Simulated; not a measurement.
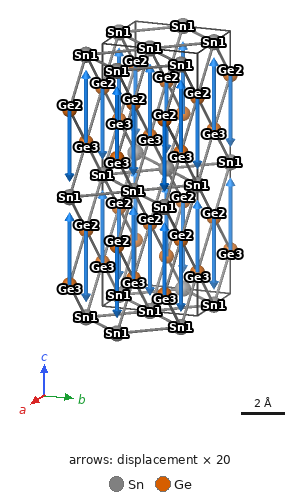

This is a relaxation of solid SnGe2 (a generated structure, set up in Fmmm) (coarse preliminary run). The starting structure is drawn; blue arrows show the displacements (the part carried along by the change of the cell is left out), magnified 20 times.

Style: ball-and-stick. Shown: the conventional cell (4 times the calculation's cell), repeated 2 × 1 × 1 with one cell outlined, slightly off an axis. Lengths and directions refer to the drawn axes.

All numbers below come from an electronic-structure code, DFT PBE, scalar-relativistic, plane waves, PAW.

Input
```yaml
crystal:
  lattice:
    - [0.0, 2.40998239, 6.44031571]
    - [2.1467719, 0.0, 6.44031571]
    - [2.1467719, 2.40998239, 0.0]
  atoms:
    - { symbol: Sn, position: [0.5, 0.5, 0.5] }
    - { symbol: Ge, position: [0.83333333, 0.83333333, 0.16666667] }
    - { symbol: Ge, position: [0.16666667, 0.16666667, 0.83333333] }
basis:
  ecutwfc: 420
kpoints:
  mp_grid: { grid: [6, 6, 6] }
hamiltonian:
  xc: pbe
scf:
  occupations: { method: gaussian, width: 0.1 }
  lower_state_search: "off"
output:
  forces: true
  stress: true
  eigenvalues: true
relax:
  adjacent_minimum: "off"
  f_tol: 0.04
  max_steps: 70
  cell: { stress_tol: 0.4 }
```

Command:
```bash
dft run input.yaml --threads 1 --pin off --max-ram 2560MiB --backend cpu --events-out ev --progress --plain --runs-dir out
```

### What happened in the run?

After 3 accepted moves (5 points after the start) the energy has fallen by 0.208 eV per cell of the calculation. Largest force component: 0.63 eV/Å at the start, 0.0031 eV/Å at the end. The pressure goes from 1.01 to 0.07 GPa. The line search rejected the trial step at point 2 of the run, counted from 0. The SCF was repeated once at an unchanged geometry on a basis and grid sized afresh for the cell, which shifted the energy by 0.1 meV per cell of the calculation at most. The largest moves relative to the cell, 0.18 Å, are those of Ge2 and Ge3. Ge2 goes along −c. Sn stays in place. The drawn cell changes at constant volume: a 4.294 → 4.360 Å (+1.5 %), b 4.820 → 5.003 Å (+3.8 %), c 12.881 → 12.226 Å (−5.1 %). Some distances before and after: Ge2–Ge3 3.036 → 2.753 Å, Sn1–Sn1 3.227 → 3.318 Å, Sn1–Ge2 3.036 → 3.108 Å. The space group stays Fmmm (No. 69). Cost: 19 s on 1 thread of Intel(R) Xeon(R) Platinum 8488C (Sapphire Rapids), with other jobs on the host, peak memory 0.45 GiB.
